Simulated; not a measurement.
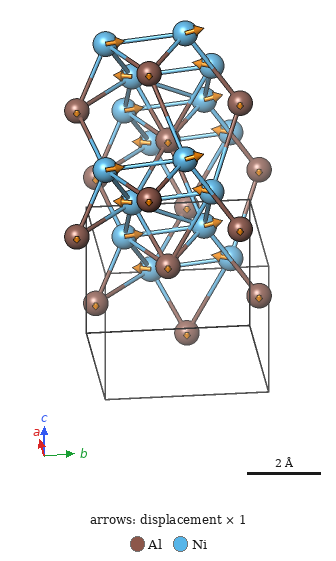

A relaxation of a crystal of AlNi2 (a generated structure, set up in P4bm) (coarse preliminary run). The starting structure is drawn; orange arrows show the displacements (the part carried along by the change of the cell is left out), at their true length.

Style: ball-and-stick. Shown: the cell of the calculation, repeated 2 × 1 × 2 with one cell outlined, from a free direction.

All numbers below come from DFT PBE, scalar-relativistic, plane waves, PAW.

The input:
```yaml
crystal:
  lattice:
    - [4.55414739, 0.0, 0.0]
    - [0.0, 4.55414739, 0.0]
    - [0.0, 0.0, 3.82089087]
  atoms:
    - { symbol: Al, position: [0.5, 0.0, 0.50021141] }
    - { symbol: Al, position: [0.0, 0.5, 0.50021141] }
    - { symbol: Ni, position: [0.69839462, 0.19839462, 0.91381287], spin: -2.0 }
    - { symbol: Ni, position: [0.30160538, 0.80160538, 0.91381287], spin: 2.0 }
    - { symbol: Ni, position: [0.80160538, 0.69839462, 0.91381287], spin: -2.0 }
    - { symbol: Ni, position: [0.19839462, 0.30160538, 0.91381287], spin: 2.0 }
basis:
  ecutwfc: 420
kpoints:
  mp_grid: { grid: [4, 4, 4] }
hamiltonian:
  xc: pbe
scf:
  occupations: { method: gaussian, width: 0.1 }
  lower_state_search: "off"
output:
  forces: true
  stress: true
  eigenvalues: true
  populations: true
magnetization:
  spin_polarized: true
relax:
  adjacent_minimum: "off"
  f_tol: 0.04
  max_steps: 70
  cell: { stress_tol: 0.4 }
```

Command:
```bash
dft run input.yaml --threads 4 --pin off --max-ram 8192MiB --backend cpu --events-out ev --progress --plain --runs-dir out
```

Q: Describe the change and its energy.

A: After 12 accepted moves (14 points after the start) the energy has fallen by 462 meV per atom. The largest force component goes from 5.9 to 0.0017 eV/Å. The pressure goes from 20.10 to −0.01 GPa. At 2 points the geometry stayed and the basis and grid were re-selected for the new cell (energy shift of 0.1 meV per atom at most each time). The largest moves relative to the cell, 0.56 Å, are those of Ni3, Ni4, Ni5 and Ni6. Ni3 goes roughly along [0 3 1]. By element the largest moves are Ni 0.56 Å, Al 0.21 Å. The drawn cell changes as follows: a 4.554 → 4.658 Å (+2.3 %), b 4.554 → 4.652 Å (+2.2 %), c 3.821 → 3.652 Å (−4.4 %); the volume changes by −0.1 %. Near-neighbour distances that change, for instance: Ni3–Ni4 3.288 → 2.418 Å, Ni3–Ni4 (another image) 2.556 → 3.401 Å, Al1–Ni5 2.965 → 2.499 Å, Al1–Ni3 2.032 → 2.495 Å. New near contacts form: Ni3–Ni4 (3.29 → 2.42 Å), Ni5–Ni6 (3.29 → 2.42 Å). Bond angles that change, for instance: Ni5–Al2–Ni6 59.4° → 85.9°, Ni5–Al2–Ni5 111.3° → 94.1°, Ni3–Al2–Ni4 101.7° → 86.1°. The space group (tolerance 0.01 Å) goes from P4bm (No. 100) to P4/mbm (No. 127). The program noted that the starting moments weren't kept. The run may lie on a higher electronic state than the lowest, so the end point isn't shown to be the ground-state structure.

Limits of the set-up: the k-point mesh may be coarse for a cell with partly filled bands.

Run time: the PBE cell relaxation behind this (6 atoms in its input) took 75 s of wall time on 4 threads of Intel Xeon 6975P-C (Granite Rapids), with a peak memory of 0.52 GiB. The host was shared, and the program was a development build.
